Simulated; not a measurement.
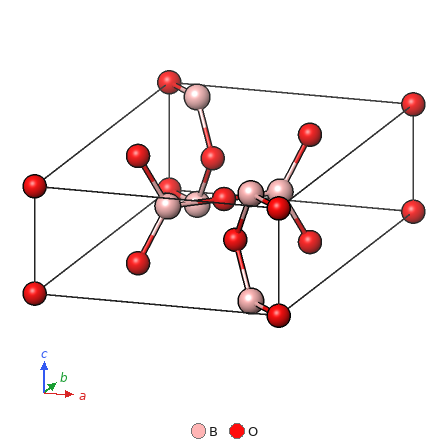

System: B₂O₃, space group Pnnm (No. 58) (cell built by us, not taken from a database). The picture shows the conventional cell.

The given structure:
```xyz
10
Lattice="5.5839 0.0000 0.0000 0.0000 9.0006 0.0000 0.0000 0.0000 2.4083" Properties=species:S:1:pos:R:3 pbc="T T T"
B     0.9617    8.0546    0.0000
B     1.8303    3.5542    1.2042
B     4.6223    0.9461    0.0000
B     3.7536    5.4464    1.2042
O     1.4802    7.5786    1.2042
O     1.3118    3.0783    0.0000
O     0.0000    0.0000    0.0000
O     2.7920    4.5003    1.2042
O     4.1037    1.4220    1.2042
O     4.2722    5.9223    0.0000
```

How it was computed, with an electronic-structure code: infrared-active and silent optical phonons at the zone centre of an insulator with atoms at rest in the given cell, intensity summed over the level, zero macroscopic field, imaginary frequencies are negative; PAW. Level: PBE, no spin polarisation.

- wave cutoff: 420 eV
- k mesh: 4×4×10
- occupations: fixed
- pressure: 0 GPa

What does the calculation give for the infrared spectrum of the zone-centre phonons?

The strongest infrared line is at 1105.5 cm⁻¹, followed by 1521.3 (30 % of it) and 1608.6 (23 % of it).

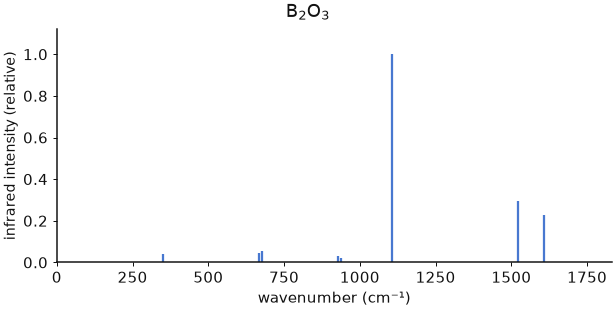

The spectrum is scaled to its strongest line. These are zero-field (TO) frequencies; inactive modes don't show.

The PBE phonon run behind this took 7.2 min of wall time on one thread of Intel Xeon at 2.7 GHz, with a peak memory of 1.5 GiB. Launch command: `dft run input.yaml --threads 1 --pin off --max-ram 2560MiB --backend cpu --events-out ev --progress --plain --runs-dir out`. The host was shared, and the program was a development build.
